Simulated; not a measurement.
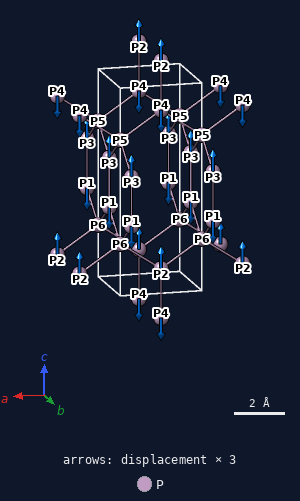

A relaxation of crystalline P (a generated structure, set up in P4_2/mmc) (coarse preliminary run). The starting structure is drawn; blue arrows show the displacements (the part carried along by the change of the cell is left out), 3 times their true length.

The picture is a ball-and-stick view of the cell of the calculation, seen from a free direction.

Method: DFT PBE, scalar-relativistic, plane waves, PAW.

Input
```yaml
crystal:
  lattice:
    - [3.42179126, 0.0, 0.0]
    - [0.0, 3.42179126, 0.0]
    - [0.0, 0.0, 8.65790189]
  atoms:
    - { symbol: P, position: [0.0, 0.5, 0.38135694] }
    - { symbol: P, position: [0.5, 0.0, 0.11864306] }
    - { symbol: P, position: [0.0, 0.5, 0.61864306] }
    - { symbol: P, position: [0.5, 0.0, 0.88135694] }
    - { symbol: P, position: [0.0, 0.0, 0.75] }
    - { symbol: P, position: [0.0, 0.0, 0.25] }
basis:
  ecutwfc: 420
kpoints:
  mp_grid: { grid: [6, 6, 2] }
hamiltonian:
  xc: pbe
scf:
  occupations: { method: gaussian, width: 0.1 }
  lower_state_search: "off"
output:
  forces: true
  stress: true
  eigenvalues: true
relax:
  adjacent_minimum: "off"
  f_tol: 0.04
  max_steps: 70
  cell: { stress_tol: 0.4 }
```

Launched with:
```bash
dft run input.yaml --threads 1 --pin off --max-ram 2560MiB --backend cpu --events-out ev --progress --plain --runs-dir out
```

What happened in the run?

The largest moves relative to the cell, 0.33 Å, are those of P1, P2, P3 and P4. P1 goes along −c. The drawn cell changes as follows: a = b 3.422 → 3.207 Å (−6.3 %), c 8.658 → 13.830 Å (+59.7 %); the volume changes by +40.3 %. Some distances before and after: P1–P3 2.054 → 3.937 Å, P1–P6 2.054 → 2.188 Å. Near contacts open: P1–P3 (2.05 → 3.94 Å), P2–P4 (2.05 → 3.94 Å). Bond angles that change, for instance: P6–P2–P6 112.8° → 94.2°, P1–P6–P2 107.8° → 117.6°. The space group stays P4_2/mmc (No. 131). The energy falls by 719 meV per atom in 18 accepted moves (20 points after the start). Largest force component: 0.82 eV/Å at the start, 0.021 eV/Å at the end. Pressure: 25.06 GPa at the start and 0.09 GPa at the end. At 2 points the geometry stayed and the basis and grid were re-selected for the new cell (energy shift of 57.3 meV per atom at most each time).

Run time: the PBE cell relaxation behind this (6 atoms in its input) took 70 s (wall time) on one thread of Arm Neoverse V1, with a peak memory of 0.36 GiB. The host was shared, so the time is rough. The program was a development build.
